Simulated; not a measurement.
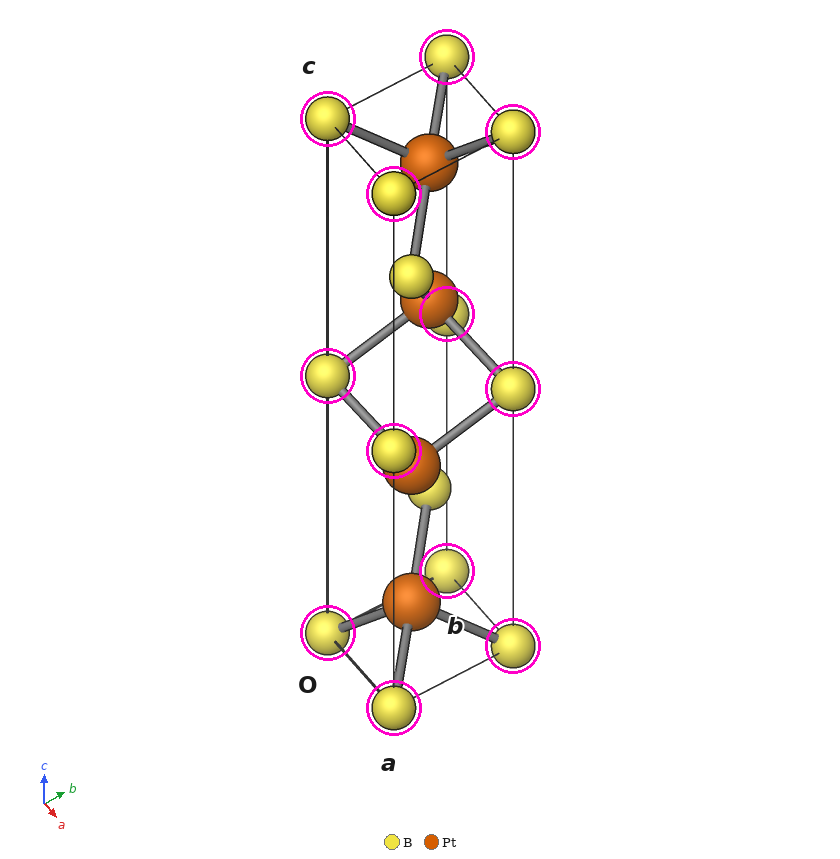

Crystal: BPt, the end point of a relaxation with DFT PBE, scalar-relativistic, plane waves, PAW; the starting structure was generated, so it need not be a known form of this composition. One unit cell; the ringed atoms, with their copies on corners, edges and faces, form one crystallographic orbit. All values are computed from the atomic coordinates in the standard setting (tolerance 0.002 Å).

a = 3.299 Å, b = 3.299 Å, c = 9.962 Å, α = 90.00°, β = 90.00°, γ = 120.00°; space group P6_3/mmc, No. 194.

**Which Wyckoff position do the ringed atoms fill?**

B on 2a, site symmetry -3m.: 24 operations a cell over 12 that keep the site give 2 atoms, with 0 free parameters.

**List their coordinates.**

(0, 0, 0); (0, 0, 1/2).

Time and hardware: a run of the PBE cell relaxation behind this (8 atoms in its input) took 59 s of wall time on one thread of Intel Xeon 6975P-C (Granite Rapids). The host was shared with other jobs. The program was a development build.
